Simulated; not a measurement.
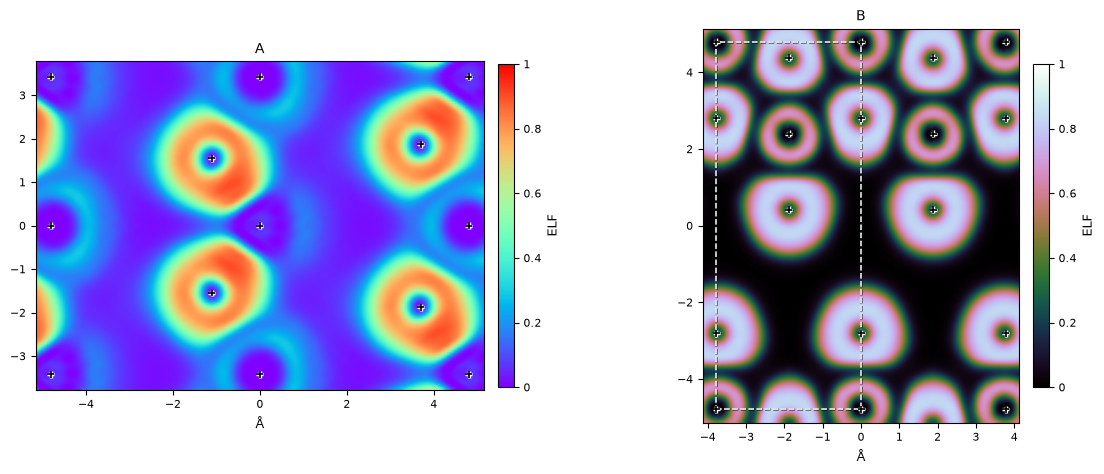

The electron localisation function of 2 systems, each on a plane through atoms (crosses mark nuclei in the plane).

These are results of DFT, PBE, plane waves, PAW, not measurements.

System 1: AlIn$_{3}$N$_{4}$, the (110) plane of the conventional cell. Space group I-42m; started from the ordered alloy on zincblende lattice prototype, which need not be the ambient phase; computed pressure about 4 GPa in this cell.

System 2: TiO$_{2}$, the (010) plane of the conventional cell. Space group I4₁/amd; a structure from a database of computed crystals, not necessarily the ambient phase; started from the anatase host prototype, which need not be the ambient phase; computed pressure about 5 GPa in this cell; computed without spin polarisation.

```yaml
crystal:
  lattice:
    - [3.77779, 0.00000, 0.00000]
    - [0.00000, 3.77779, 0.00000]
    - [0.00000, 0.00000, 9.58347]
  atoms:
    - { symbol: Ti, position: [0.00000, 0.00000, 0.00000] }
    - { symbol: Ti, position: [0.50000, 0.50000, 0.50000] }
    - { symbol: Ti, position: [0.00000, 0.50000, 0.25000] }
    - { symbol: Ti, position: [0.50000, 0.00000, 0.75000] }
    - { symbol: O, position: [0.00000, 0.50000, 0.45729] }
    - { symbol: O, position: [0.50000, 0.00000, 0.95729] }
    - { symbol: O, position: [0.00000, 0.00000, 0.20729] }
    - { symbol: O, position: [0.50000, 0.50000, 0.70729] }
    - { symbol: O, position: [0.00000, 0.50000, 0.04271] }
    - { symbol: O, position: [0.50000, 0.00000, 0.54271] }
    - { symbol: O, position: [0.00000, 0.00000, 0.79271] }
    - { symbol: O, position: [0.50000, 0.50000, 0.29271] }
```

Q: Which map belongs to which system?

A: Panel A is system 1, AlIn$_{3}$N$_{4}$: the plane holds Al, N and In. Al–N (1.90 Å): the ELF peaks at about 0.90 between the atoms; a polar covalent bond. Panel B is system 2, TiO$_{2}$: the plane holds Ti and O. Ti–O (1.93 Å): the ELF peaks at about 0.80 in the valence shell of O, 0.6 Å from its nucleus, and is about 0.20 at the midpoint: no shared electron pair shows on this line.

Cost: of two timed runs behind this (PBE band structure; inputs of 6 to 8 atoms), the shorter took 6.9 s of wall time and the longer 19 s, on 2 threads of AMD EPYC 7R13 (Zen 3). Launch command of the longer: `dft run input.yaml --threads 2 --pin off --max-ram 29491MiB --backend cpu --events-out ev --progress --plain --runs-dir out`. The machines were shared with other jobs. The program was a development build.
